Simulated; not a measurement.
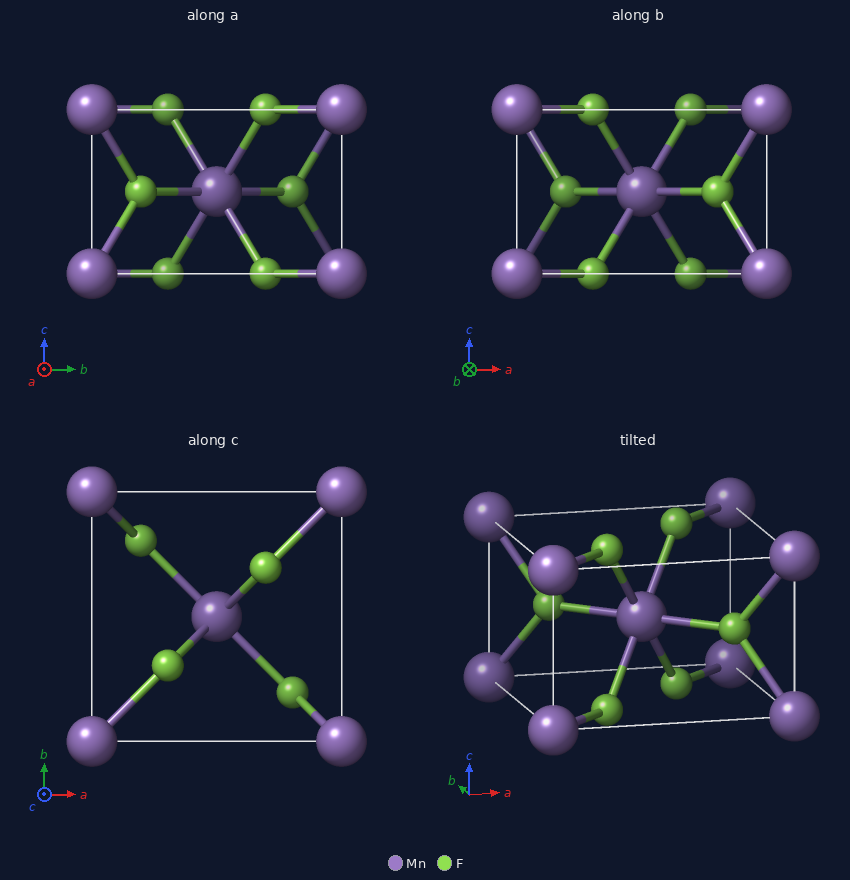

The crystal in a ball-and-stick representation, seen along the a axis, along the b axis, along the c axis and slightly off an axis. The wireframe shows the conventional unit cell.

Lattice parameters: a = 4.8504 Å, b = 4.8504 Å, c = 3.1884 Å, α = 90.000°, β = 90.000°, γ = 90.000°.

Q: Express the structure as a CIF with its space group and independent sites, with free fractional coordinates to two decimals.

A:
```cif
data_structure
_symmetry_space_group_name_H-M 'P 42/m n m'
_symmetry_Int_Tables_number 136
_cell_length_a 4.8504
_cell_length_b 4.8504
_cell_length_c 3.1884
_cell_angle_alpha 90.000
_cell_angle_beta 90.000
_cell_angle_gamma 90.000
_cell_volume 75.01
loop_
_atom_site_label
_atom_site_type_symbol
_atom_site_symmetry_multiplicity
_atom_site_Wyckoff_symbol
_atom_site_fract_x
_atom_site_fract_y
_atom_site_fract_z
_atom_site_occupancy
Mn1 Mn 2 a 0.00 0.00 0.00 1
F1 F 4 f 0.30 0.30 0.00 1
```

Note that this is a generated cell, made by putting these elements into a known structure type (the compound may or may not exist in this form), and that it hasn't been relaxed. It was run through an electronic-structure code as a DFT input.

At this level of theory the cell isn't at rest (compressed, at 10 GPa), so its distances can differ from those at equilibrium, the more so the softer the solid.

Time and hardware: the run behind this (6 atoms in its input) took 32 s of wall time on one thread (processor not recorded). The program was a development build.
